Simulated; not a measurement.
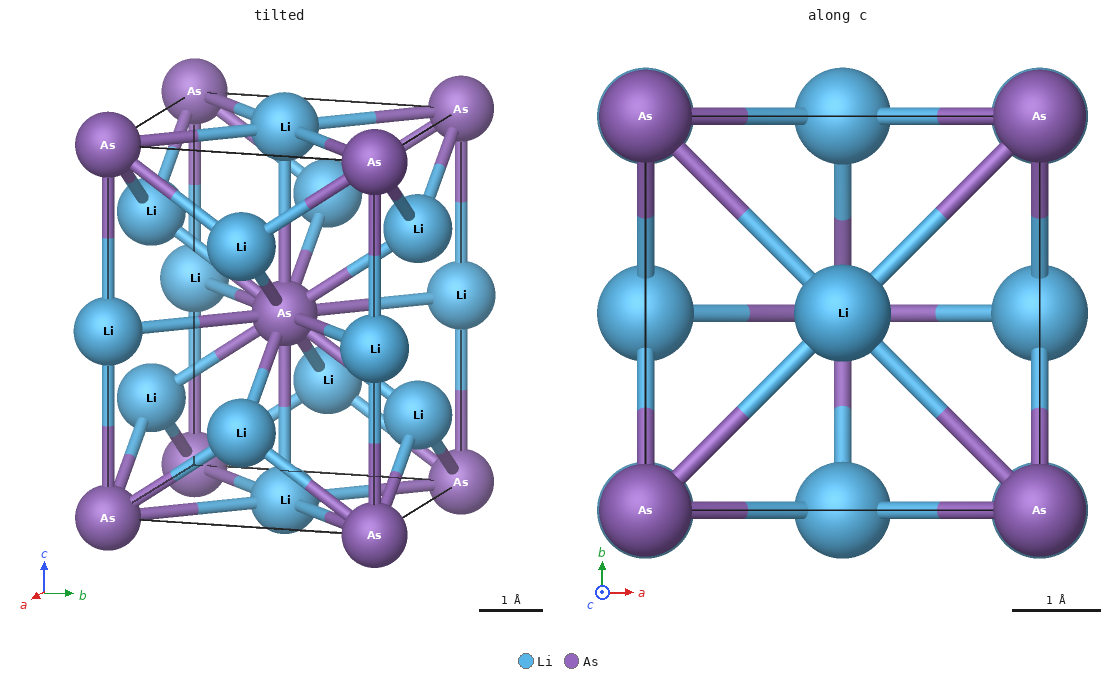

Ball-and-stick drawing of the structure, looking slightly off an axis and along the c axis. Lines trace the edges of the conventional unit cell.

Li$_{3}$As, space group I4/mmm (No. 139), a = 4.495 Å, b = 4.495 Å, c = 6.108 Å, α = 90.00°, β = 90.00°, γ = 90.00°. Its origin is a structure type filled with these elements by a generator (whether the compound takes this form wasn't checked). The cell was then strained or its atoms displaced on purpose. It was the input of a calculation with the program.

This one geometry was computed with an electronic-structure code (DFT, plane waves, PAW) at three levels of theory: r2SCAN, PBE and HSE06. It was relaxed with r2SCAN and then strained.

### How does the band gap change with the level of theory?

PBE: a gap of 0.99 eV, indirect; r2SCAN: a gap of 1.43 eV, indirect; HSE06: a gap of 1.55 eV, indirect.

### Collect the results in a table.

| level | cutoff (eV) | k-mesh of the run's cell | gap (eV) | pressure (GPa) |
| --- | --- | --- | --- | --- |
| r2SCAN | 500 | 8×8×8 | 1.43 | -2.8 |
| PBE | 420 | 8×8×8 | 0.99 | -2.3 |
| HSE06 | 420 | 6×6×6 | 1.55 | -3.1 |

Gaps are taken on the k-mesh, the band path or extra points of each run.

Wall time of the runs with 4 atoms in the input: PBE single point, 1.4 s; r2SCAN single point, 4.2 s; HSE06 single point, 69 s. They ran on 4 threads (processor not recorded). The times give a sense of scale, and aren't a controlled comparison. The program was a development build.
